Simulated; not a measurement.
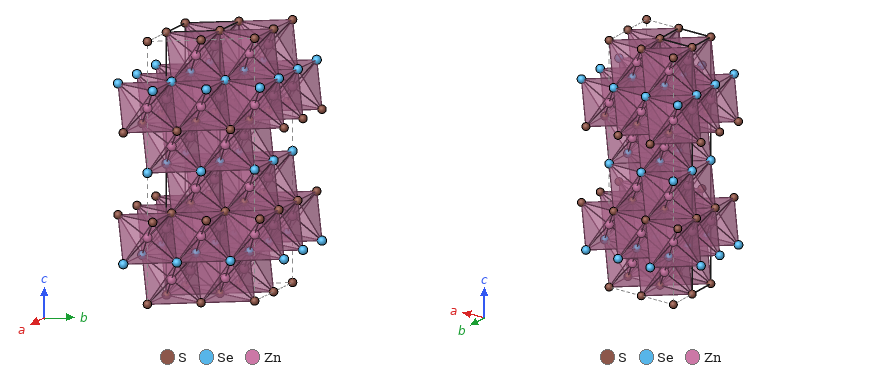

Polyhedra are drawn about Zn (bonds: S–Zn below 2.9 Å and Se–Zn below 3 Å); other atoms are plain spheres. Two views of the same piece.

System Zn2SeS (space group R-3m, No. 166); source of the atomic positions: the input geometry of an electronic-structure calculation (not necessarily at equilibrium); the starting structure was generated, so it need not be a known form of this composition.

**What figure surrounds each Zn atom, and what does it share with the other drawn polyhedra?**

Zn: ZnS3Se3 octahedron, sharing edges with twelve neighbours and corners with six neighbours.

**How do these polyhedra hang together as a whole?**

They form a three-dimensional framework of corner- and edge-sharing octahedra.

**How far apart are the centres of linked polyhedra?**

Centre to centre across a shared edge: 3.57 to 3.78 Å; across a shared corner: 5.12 to 5.27 Å.

Run time: the PBE single point behind this (4 atoms in its input) took 1.8 s of wall time on 4 threads (processor not recorded). The program was a development build.
